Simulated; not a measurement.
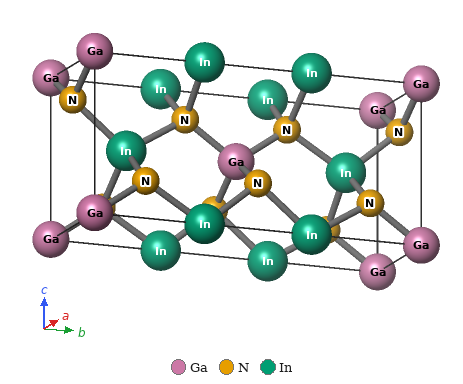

Structure drawing (ball-and-stick), viewed from a general direction. The wireframe shows the conventional unit cell.

In2GaN3, space group Imm2 (No. 44), a = 3.40 Å, b = 10.25 Å, c = 4.85 Å, α = 90.00°, β = 90.00°, γ = 90.00°.

Theory: DFT, r2SCAN, plane waves, PAW. Numerical settings: wavefunction cutoff 500 eV, k-points about 0.23 Å⁻¹ apart, Fermi-Dirac smearing of 0.02 eV, no spin polarisation.

What is the electronic character?

A semiconductor at this level, with a gap of 0.35 eV, direct.

Would the cell expand or shrink if it could?

The computed pressure is 0.0 GPa, close to zero.

The cell started as a structure type filled with these elements by a generator (whether the compound takes this form wasn't checked). Earlier steps of the study may have refined or changed the cell and positions. A calculation with the program used it as input.

The r2SCAN single point behind this (6 atoms in its input) took 40 s on 2 threads of AMD EPYC 7R13 (Zen 3), with a peak memory of 0.83 GiB. The host was shared with other jobs. The program was a development build.
